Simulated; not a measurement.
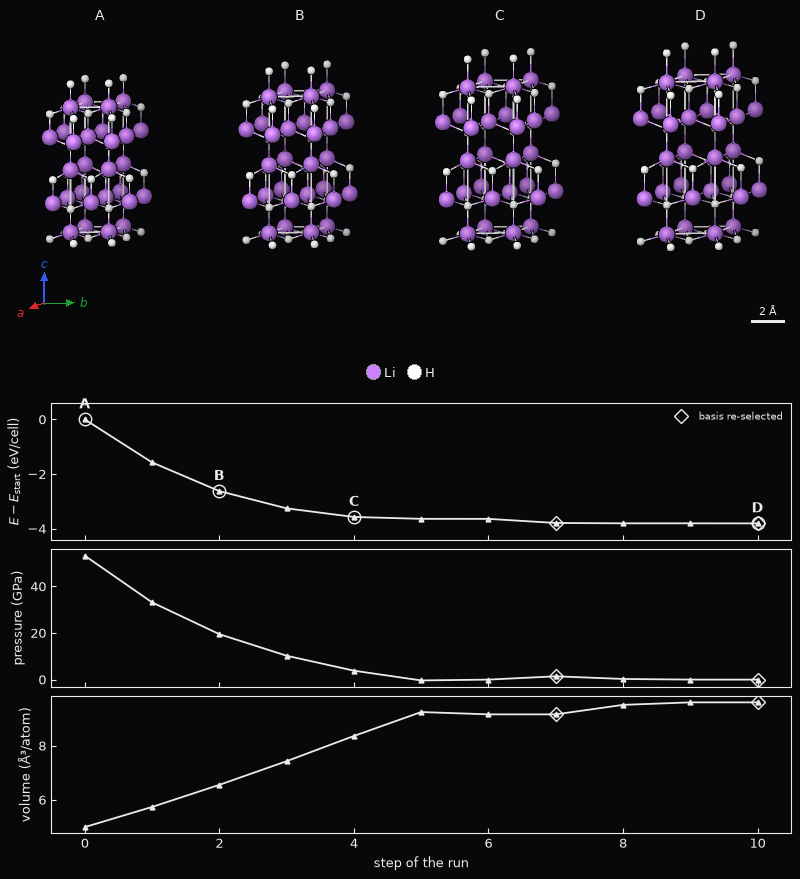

Frames of a relaxation of a crystal of LiH (built on the 4H polytype type), marked on the history of the run. The picture is a ball-and-stick view of the cell of the calculation, seen slightly off an axis.

Level of theory: DFT, PBEsol, plane waves, PAW.

The input:
```yaml
crystal:
  lattice:
    - [2.4171564782, 0.0, 0.0]
    - [-1.2085782391, 2.093318915, 0.0]
    - [0.0, 0.0, 7.8944330577]
  atoms:
    - { symbol: Li, position: [0.0, 0.0, 0.0] }
    - { symbol: Li, position: [0.3333333333, 0.6666666667, 0.25] }
    - { symbol: Li, position: [0.0, 0.0, 0.5] }
    - { symbol: Li, position: [0.6666666667, 0.3333333333, 0.75] }
    - { symbol: H, position: [0.0, 0.0, 0.1875] }
    - { symbol: H, position: [0.3333333333, 0.6666666667, 0.4375] }
    - { symbol: H, position: [0.0, 0.0, 0.6875] }
    - { symbol: H, position: [0.6666666667, 0.3333333333, 0.9375] }
kpoints:
  mp_grid: { grid: [9, 9, 4] }
hamiltonian:
  xc: pbesol
scf:
  occupations: { method: fermi_dirac, width: 0.03 }
relax:
  f_tol: 0.01
  cell: {}
  max_steps: 120
```

Run as
```bash
dft run input.yaml --threads 4 --pin off --max-ram 4608MiB --backend cpu --events-out ev --progress --plain --runs-dir out
```

### Describe the path.

After 8 accepted moves (10 points after the start) the energy has fallen by 3.803 eV per cell of the calculation. The largest force component goes from 0.089 to 0.0025 eV/Å. Pressure: 53.19 GPa at the start and −0.01 GPa at the end. At 2 points the geometry stayed and the basis and grid were re-selected for the new cell (energy shift of 0.150 eV per cell of the calculation at most each time). The largest moves relative to the cell, 0.037 Å, are those of Li1 and Li3. Li3 goes along −c. Largest moves by element: Li 0.037 Å, H 0.032 Å. The drawn cell changes as follows: a = b 2.417 → 3.040 Å (+25.8 %), c 7.894 → 9.599 Å (+21.6 %); the volume changes by +92.4 %. Among the contacts that change: Li1–Li1 2.417 → 3.040 Å, Li1–Li2 2.417 → 2.992 Å, Li1–Li4 2.417 → 2.955 Å, Li1–H5 1.480 → 1.869 Å. Bond angles that change, for instance: Li2–H6–Li3 109.5° → 107.3°, H6–Li3–H7 109.5° → 107.3°, H6–Li3–H6 109.5° → 111.6°. The space group stays P6_3mc (No. 186). The run took 13 s on 4 threads of Intel(R) Xeon(R) Processor @ 2.70GHz, on a shared host, peak memory 0.44 GiB. Energy changes below include the shifts from bases selected anew. From step 0 to 2: volume +31.3 %, energy −2.622 eV per cell of the calculation. From step 2 to 4: volume +27.6 %, energy −0.946 eV per cell of the calculation. From step 4 to 10: volume +14.9 %, energy −0.235 eV per cell of the calculation.
